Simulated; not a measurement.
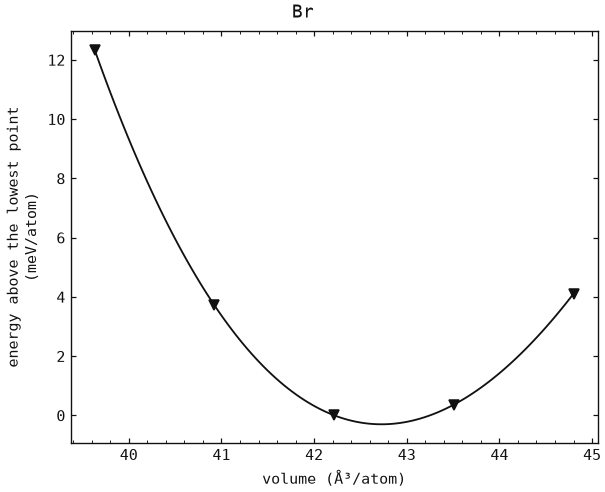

Plotted: energy above the lowest point against volume for Br, space group Fd-3m (No. 227) (one of a set of cubic test structures, which need not be the stable phase).

Computed with a development build: equation of state of a cubic crystal from periodic Kohn-Sham density functional theory without spin, third-order Birch-Murnaghan fit to the free energies; pressure corrected for the finite basis. Level: r2SCAN.

structure type diamond; atoms in cell 2; space group number 227; lattice centring face-centred primitive; k mesh 9×9×9; occupation method Fermi–Dirac; occupation width 0.1 eV; wave cutoff 680 eV; datasets hand-made PAW; density tolerance 1e−09 eV; bands 21; density cutoff ratio 4; search for lower states default; xc grid level 2.

From this curve and the settings, what does the calculation give for the pressure at the same points?

The pressure falls from 1.412 GPa at volume 39.63 Å³/atom to −0.650 GPa at 44.80 Å³/atom, and changes sign near 42.8 Å³/atom.

```
volume (Å³/atom)  pressure (GPa)
           39.63           1.412
           40.92           0.750
           42.22           0.190
           43.51          -0.270
           44.80          -0.650
```

Caveats: cubic model structure, not the ambient form; no spin polarisation, a magnetic state may lie lower.
